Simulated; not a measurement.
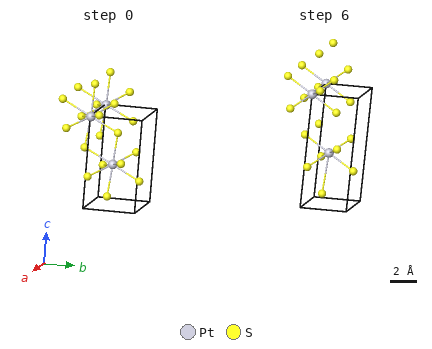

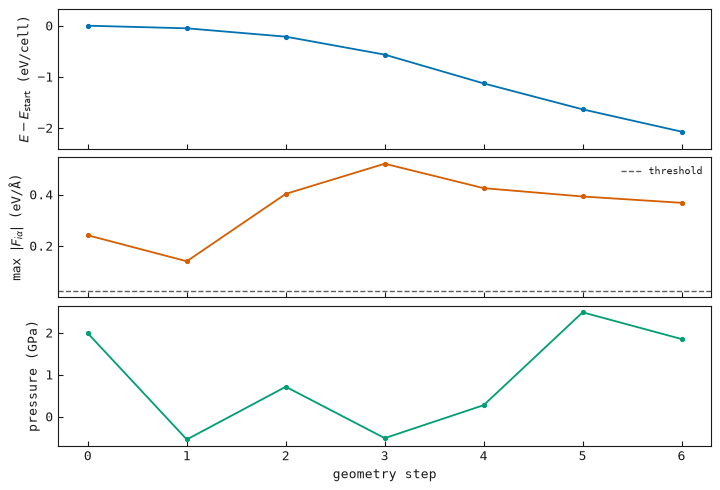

First and last geometry of a relaxation of a crystal of PtS2 (a generated structure, set up in P1) (coarse preliminary run), with the history of the run. Style: ball-and-stick. Shown: the cell of the calculation, reduced to other axes, slightly off an axis. Lengths and directions refer to the drawn axes.

Method: DFT PBE, scalar-relativistic, plane waves, PAW. Set-up: plane-wave cutoff 420 eV; k-point mesh 6 × 6 × 6; occupations gaussian; smearing width 0.2 eV; no spin polarisation; cell and atoms relaxed; force threshold 0.025 eV/Å; at most 60 steps.

**Did the run converge, and what did it change?**

The run was cut off at its time limit before it had confirmed the relaxation, so the last structure need not be the relaxed one. The atom that moves furthest relative to the cell is an S atom (0.19 Å roughly along [−3 −1 −1]). By element the largest moves are S 0.19 Å, Pt 0.08 Å. Cell: a 4.121 → 3.840 Å (−6.8 %), b 4.218 → 3.777 Å (−10.4 %), c 7.335 → 8.996 Å (+22.6 %), α 90.3° → 89.9°, β 106.2° → 101.9°, γ 119.2° → 119.9°. Volume +4.2 %. Among the contacts that change: Pt–S 2.546 → 3.382 Å, Pt–S 2.648 → 3.383 Å, Pt–S 2.642 → 3.370 Å, Pt–S 2.703 → 3.382 Å. Bonds break: Pt–S (2.55 → 3.38 Å). Bond angles that change, for instance: S–Pt–S 65.2° → 77.1°, Pt–S–Pt 114.4° → 103.1°, S–Pt–S 114.4° → 103.1°. The space group stays P1 (No. 1). After 6 geometry steps the energy has fallen by 2.072 eV per cell of the calculation. Largest force component: 0.24 eV/Å at the start, 0.37 eV/Å at the end. The pressure goes from 1.99 to 1.85 GPa. Cost: 9.6 min on 1 thread of Arm Neoverse N1, on a shared host, peak memory 0.55 GiB.
